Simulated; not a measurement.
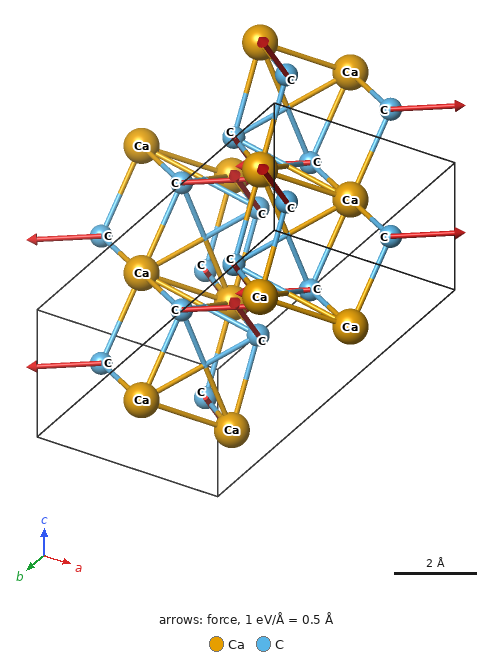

Starting geometry of solid CaC$_{2}$ (a generated structure, set up in Cmmm) (coarse preliminary run) with the computed forces as red arrows. The picture is a ball-and-stick view of the conventional cell (2 times the calculation's cell), repeated 1 × 1 × 2 with one cell outlined, seen from a free direction. Lengths and directions refer to the drawn axes.

Method: DFT PBE, scalar-relativistic, plane waves, PAW.

Input
```yaml
crystal:
  lattice:
    - [2.59241613, -5.52908586, 0.0]
    - [2.59241613, 5.52908586, 0.0]
    - [0.0, 0.0, 3.68466546]
  atoms:
    - { symbol: Ca, position: [0.0, 0.5, 0.0] }
    - { symbol: Ca, position: [0.5, 0.0, 0.0] }
    - { symbol: C, position: [0.10192005, 0.32163382, 0.5] }
    - { symbol: C, position: [0.89807995, 0.67836618, 0.5] }
    - { symbol: C, position: [0.32163382, 0.10192005, 0.5] }
    - { symbol: C, position: [0.67836618, 0.89807995, 0.5] }
basis:
  ecutwfc: 420
kpoints:
  mp_grid: { grid: [4, 4, 6] }
hamiltonian:
  xc: pbe
scf:
  occupations: { method: gaussian, width: 0.1 }
  lower_state_search: "off"
output:
  forces: true
  stress: true
  eigenvalues: true
relax:
  adjacent_minimum: "off"
  f_tol: 0.04
  max_steps: 70
  cell: { stress_tol: 0.4 }
```

Command:
```bash
dft run input.yaml --threads 1 --pin off --max-ram 2560MiB --backend cpu --events-out ev --progress --plain --runs-dir out
```

Q: What follows when this structure is relaxed?

A: It isn't relaxed: the largest force vector, on C atoms, is 3.70 eV/Å. The final displacements follow the starting forces only in part (cosine between the two patterns 0.82). The energy falls by 2116 meV per atom in 20 accepted moves (25 points after the start). Largest force component: 3 eV/Å at the start, 0.025 eV/Å at the end. The pressure goes from −7.30 to 0.00 GPa. The line search rejected the trial steps at points 10, 18 of the run, counted from 0. At 3 points the geometry stayed and the basis and grid were re-selected for the new cell (energy shift of 41.6 meV per atom at most each time). The largest moves relative to the cell, 1.06 Å, are those of C3, C4, C5 and C6. C5 goes along −a. Ca stays in place. The drawn cell changes as follows: a 5.185 → 8.155 Å (+57.3 %), b 11.058 → 8.150 Å (−26.3 %), c 3.685 → 3.613 Å (−2.0 %); the volume changes by +13.6 %. Among the contacts that change: Ca1–Ca2 2.592 → 4.078 Å, C3–C6 2.196 → 1.345 Å, C3–C5 2.430 → 1.709 Å, Ca1–C3 2.416 → 2.555 Å. New near contacts form: C3–C5 (2.43 → 1.71 Å), C3–C6 (2.20 → 1.34 Å), C4–C5 (2.20 → 1.34 Å), C4–C6 (2.43 → 1.71 Å). Near contacts open: Ca1–Ca2 (2.59 → 4.08 Å). Among the angles between lasting bonds that change: C3–Ca1–C3 99.4° → 90.0°, Ca1–C3–Ca1 99.4° → 90.0°, C3–Ca1–C4 80.6° → 90.0°. The space group stays Cmmm (No. 65). The run took 2.5 min on 1 thread of Arm Neoverse V1, with other jobs on the host, peak memory 0.4 GiB.
